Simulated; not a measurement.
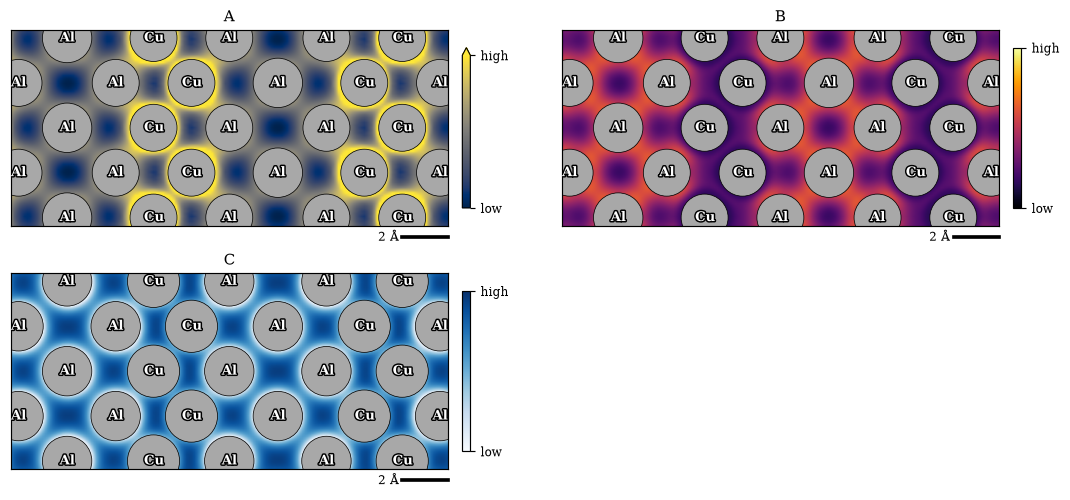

Al$_{3}$Cu$_{2}$: 3 fields on the (11̄0) plane of the conventional cell, with unlabelled colour scales. Grey discs cover the atomic cores.

Space group I4/mmm; a structure generated by program, which may or may not match a known phase; computed without spin polarisation.

These are results of an electronic-structure code, DFT PBE, scalar-relativistic, plane waves, PAW, not measurements.

**Which field does each panel show? The fields are: electron localisation function, electrostatic potential energy of an electron and valence pseudo-density.**

Panel A: valence pseudo-density. Panel B: electron localisation function. Panel C: electrostatic potential energy of an electron (low next to the atoms, rising into the space between them). From the grid: Al–Cu (2.58 Å): ρ is about 0.27 e/Å³ halfway; the ELF is about 0.45 at the midpoint. Cu–Cu (2.58 Å): ρ at the midpoint is about 0.25 e/Å³; the ELF is about 0.25 at the midpoint; no shared electron pair shows on this line.

Run time: the PBE cell relaxation behind this (5 atoms in its input) took 8.1 min of wall time on one thread of Intel Xeon Platinum 8259CL (Skylake/Cascade Lake), with a peak memory of 1 GiB. The host was shared with other jobs. The program was a development build.
